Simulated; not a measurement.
# Transmission past a defect: Rh wire along [100], 5 atoms a period, Pd in place of one Rh, part 2 of 4

Wanted: the relaxed defect and the transmission past it, beside the channels of the perfect wire.

DFT PBE, plane waves, PAW; relaxation of a wire's period (the session's first sound run).

So far. Step 2 (Relaxation of atoms and period): The cell's length comes to 2.605 Å with an absolute moment of 3.61 μB a cell. That is -32 % against the start, more than a small adjustment. 5 contacts a cell pass between under 1.1 and over 1.27 times the sum of covalent radii, so the wire has rearranged from the shape that names it.

### Step 3. The perfect wire

This step: DFT PBE, plane waves, PAW; channels and complex bands of a perfect wire.

At the relaxed period the Bloch states of the perfect wire are found at each energy: those that move forward count the open channels, and those that decay describe how a disturbance dies away inside the wire itself. An energy step of 0.035 eV is under the 0.039 eV that the program asks for its thermal average at 300 K.

File input.yaml:

```yaml
crystal:
  lattice:
    - [10.63, 0.0, 0.0]
    - [0.0, 10.63, 0.0]
    - [0.0, 0.0, 2.6045678131]
  atoms:
    - { symbol: Rh, position: [0.5, 0.5, 0.0], spin: 0.41 }
    - { symbol: Rh, position: [0.297311028, 0.5, 0.5], spin: 0.71 }
    - { symbol: Rh, position: [0.5, 0.297311028, 0.5], spin: 0.71 }
    - { symbol: Rh, position: [0.5, 0.702688972, 0.5], spin: 0.71 }
    - { symbol: Rh, position: [0.702688972, 0.5, 0.5], spin: 0.71 }
magnetization:
  spin_polarized: true
kpoints:
  mp_grid: { grid: [1, 1, 31] }
scf:
  occupations: { method: fermi_dirac, width: 0.05 }
hamiltonian:
  xc: pbe
output:
  transmission:
    e_range: [-1.26, 1.26]
    de: 0.035
    kmesh: [1, 1]
    reduced_basis: true
    leads: [[0, 0]]
basis:
  ecutwfc: "350 eV"
```

On the command line:

```bash
> dft run input.yaml --threads 4 --pin off --max-ram 16384MiB --backend cpu --events-out ev --progress --plain --runs-dir out
```

Numbers of over 12 decimals in the logs are rounded to 6 here.

Output:

```text
Warning: basis.ecutwfc = 350 eV is below the records' recommended 420 eV, and the density's cutoff is lower with it unless basis.ecutrho_ratio is high enough to keep the records' density cutoff: compare with a run at a higher cutoff
[...]
Crystal: 5 atoms, lattice volume = 294.308 Å³
Basis set: ecut = 350 eV, 4323 PW (Γ)
Bands: 53, of which v1, the nominal top of the filled ones, is band 43 counted from 1 (42 counted from 0)
Symmetry: 16 space group operations
[...]
k-points: 16 of 31
[...]
Starting moments: Σ|m| = 3.25 μB on 5 of 5 sites
[...]
SCF iter   1: F=—  HF=-32008.116526 eV  |F-HF|=—  |Δ(HF+E_count)|=         —  Δρ=2.18e-2 (↑2.17e-2 ↓2.18e-2)  dr2=7.60e0  dr2_m=2.24e-1  M=3.502 μB ∫|m|=3.516 μB  β_m=0.30  ethr=3.10e-3  ⟨swp⟩=9.1  Hψ=7174  notcnv=0
[...]
SCF iter  10: F=-32005.455320 eV  HF=-32005.455320 eV  |F-HF|=9.19e-9  |Δ(HF+E_count)|=  3.31e-10  Δρ=1.05e-6 (↑7.54e-7 ↓1.05e-6)  dr2=1.01e-8  dr2_m=5.49e-10  M=3.609 μB ∫|m|=3.693 μB  ethr=4.60e-11  ⟨swp⟩=8.5  Hψ=5822  notcnv=0
SCF 1 converged in 10 iterations: F = -32005.455320 eV  dr2 = 1.01e-8
[...]
transmission: 6 of 36 steps passed
transmission: 9 of 36 steps passed
[...]
transmission: 36 of 36 steps passed
SCF converged after 10 iterations
Magnetization: 3.6088 μB (44.3044 up, 40.6956 down)
Absolute magnetization: 3.6935 μB (∫|ρ↑−ρ↓|, with the PAW one-centre terms)
[...]
Per-site moments (μB) at R_I (Å): [(0.436545, 1.038499), (0.719779, 1.038499), (0.719779, 1.038499), (0.719779, 1.038499), (0.719779, 1.038499)]
Free energy (F): -32005.455320 eV
[...]
Internal energy: -32005.385000 eV  (E = F + TS)
E sigma→0 (E₀):  -32005.420160 eV
Entropy (-TS):   -0.070320 eV (-14.064 meV/atom)
Fermi energy:    1.742104 eV
[...]
--- Band table (eV; the first three rows and the last of 32) ---
  k-point 0 ↑: bands = [... 39 lower, 1.0395, 1.2834, 1.3791, 1.4007, 1.4970, 1.4970, 1.6270, 2.3504, ... 6 higher]
  k-point 1 ↑: bands = [... 39 lower, 1.0256, 1.1833, 1.3273, 1.4915, 1.4915, 1.5541, 1.5969, 2.4079, ... 6 higher]
  k-point 2 ↑: bands = [... 39 lower, 0.9721, 0.9721, 1.3908, 1.4891, 1.4891, 1.5102, 1.6646, 2.3785, ... 6 higher]
  k-point 15 ↓: bands = [... 39 lower, 1.8223, 2.0180, 2.0180, 2.6858, 2.7915, 2.7915, 5.1463, 5.6542, ... 6 higher]
--- Transmission ---
  basis      : 829 plane waves across, 3 finite elements along
  points     : 1, standing for a mesh of 1 x 1
  filling    : by the input's occupations and mesh, since the crystals that have channels conduct as metals do. If one of these is a semiconductor, that mesh has misplaced its level
  energies   : 73 from -1.260000 to 1.260000 eV about the Fermi level, 0.035000 eV apart; the leads are filled to 0.000000 eV, and channels, transmission and decay are at 0.000000 eV
  crystal 0  : Rh5, at the sites [0, 0], period 2.6046 Å: whole cells are its period
    offset         : up to 0.0000 Å between an atom of the period and one for which it stands
    filled         : 6.2 meV under the level at which it is neutral
    channels       : 4.000000e0 up, 9.000000e0 down
    conductance    : 4.3155e14 S/m² at 300 K; may be off by some 0.0 % by where its bands' edges are placed, 0.6 % from the distance to neutral
```

The job ended after 4.9 min (4 threads of Arm Neoverse V1, shared host; peak memory 1.6 GiB).

The column dr2 measures how far the density is from self-consistency, as an energy; F and HF (Harris–Foulkes) agree once it is small.

Numbers from this step:

```yaml
energy_at_zero_smearing: -32005.4202 eV
total_moment: 3.609 μB
absolute_moment: 3.694 μB
channels_at_the_energy_nearest_the_fermi_level_spin_up: 4
channels_at_the_energy_nearest_the_fermi_level_spin_down: 9
conductance_of_the_lead_as_this_run_defines_it: 6.294 G₀
band_gap: 0 eV
```

The open channels of the lead by energy, zero at the Fermi level:

```
energy (eV)  spin up  spin down
     -1.190       13         11
     -1.015       12          9
     -0.805       11         12
     -0.595        8         13
     -0.385       13         11
     -0.210        5          8
      0.000        4          9
      0.210        4         10
      0.385        8          7
      0.595        7          9
      0.805        6          8
      1.015        5          8
      1.190        5          7
```

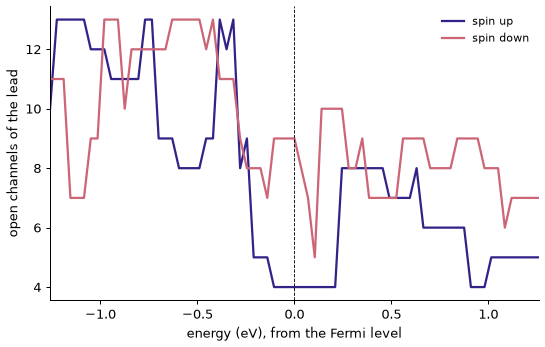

Open channels of the lead, plotted against energy.

Spin up; the slowest values at each energy, most degenerate partners merged, listed up to 1.5 1/Å. Im kz of the slowest decaying states against energy, zero at the Fermi level:

```
energy (eV)  decay 1 (Å⁻¹)  decay 2 (Å⁻¹)  decay 3 (Å⁻¹)  decay 4 (Å⁻¹)
     -1.190          0.243          0.246          0.404          0.457
     -1.015          0.121          0.257          0.328          0.457
     -0.805         0.0395          0.171          0.246          0.340
     -0.595         0.0610         0.0717          0.107          0.190
     -0.385          0.161          0.166          0.209          0.478
     -0.210         0.0216         0.0990          0.136          0.154
      0.000         0.0943          0.150          0.194          0.197
      0.210         0.0228          0.193          0.209          0.217
      0.385          0.149          0.183          0.291          0.296
      0.595         0.0362          0.146          0.160          0.327
      0.805          0.116          0.157          0.237          0.357
      1.015         0.0941          0.243          0.297          0.382
      1.190          0.138          0.298          0.338          0.362
```

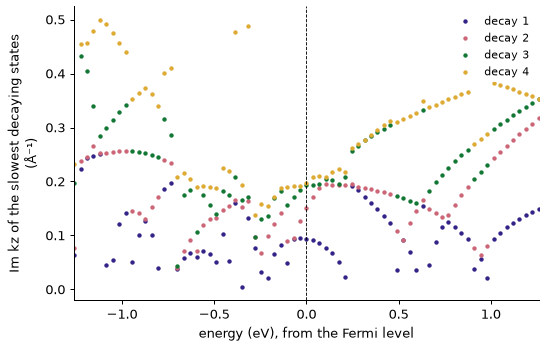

Im kz of the slowest decaying states against energy.

Spin down; the slowest values at each energy, most degenerate partners merged, listed up to 1.5 1/Å. Im kz of the slowest decaying states against energy, zero at the Fermi level:

```
energy (eV)  decay 1 (Å⁻¹)  decay 2 (Å⁻¹)  decay 3 (Å⁻¹)  decay 4 (Å⁻¹)
     -1.015         0.0211          0.134          0.170          0.199
     -0.490          0.253          0.271          0.348          0.385
      0.000          0.120          0.131          0.143          0.159
      0.490         0.0554          0.158          0.211          0.239
      1.015         0.0698          0.114          0.234          0.283
```

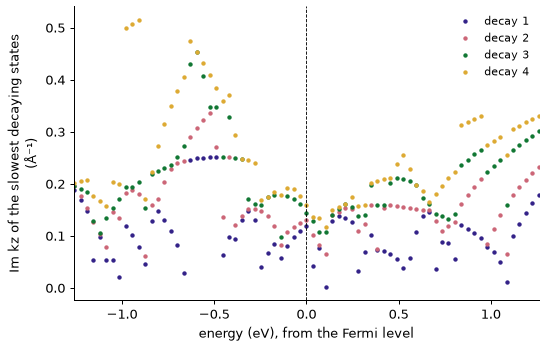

Im kz of the slowest decaying states, plotted against energy.

By hand: the program gives 4.3155 × 10^14 S/m² over the cell's cross-section of 113.00 Å² = 1.130 × 10^-18 m², so one cell conducts 4.876 × 10^-4 S. Divided by G0 = 2e²/h = 7.748 × 10^-5 S this is 6.29 G0, a resistance of 2.05 kΩ.

At the computed energy nearest the Fermi level there are 4 spin-up and 9 spin-down channels, and the thermal average gives 6.29 G₀.

[end of part 2 of 4]

[Logs are printed without paths, hosts, clocks, repeated set-up lines and the standing remarks that a program may print on its own settings, such as how far it seeks lower states.]

[Hosts, paths, dates, database ids (printed as entryN), source tags and the programs' standing remarks are cut or masked in the printed files.]
